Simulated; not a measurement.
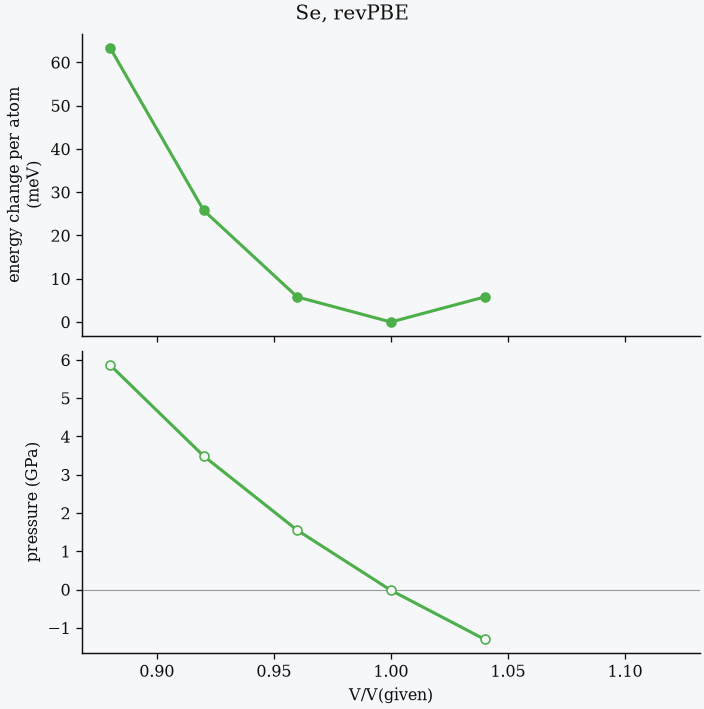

The plot gives the computed energy change per atom and pressure against V/V(given) for Se, space group Fd-3m (No. 227).

The given structure:
```
Se
1.0
     0.00000    3.19632    3.19632
     3.19632    0.00000    3.19632
     3.19632    3.19632    0.00000
Se
2
Direct
  0.12500 0.12500 0.12500
  0.87500 0.87500 0.87500
```

Calculation: plane-wave DFT, scalar-relativistic PAW made under PBE with cores redone for the functional, no dispersion; the given relaxed cell is scaled uniformly, energy at zero smearing counts from the unscaled cell, pressure at the given Fermi-Dirac smearing is positive in compression. Level: revPBE, no spin polarisation.

```
       setting     value
   wave cutoff    420 eV
smearing width    0.1 eV
        k mesh  10×10×10
```

V(given) is 32.66 Å³/atom.

The points at V/V(given) 1.08 and 1.12 are left out of the plot. What values does the calculation give there?

```
V/V(given)  energy change per atom (meV)  pressure (GPa)
      1.08                         20.96           -2.33
      1.12                         43.77           -3.17
```

Run times: 7 timed runs behind this (revPBE equation of state; inputs of 2 atoms) needed 2.6 to 4.2 s of wall time each (median 3.3 s), on 2 threads (processor not recorded). The program was a development build.
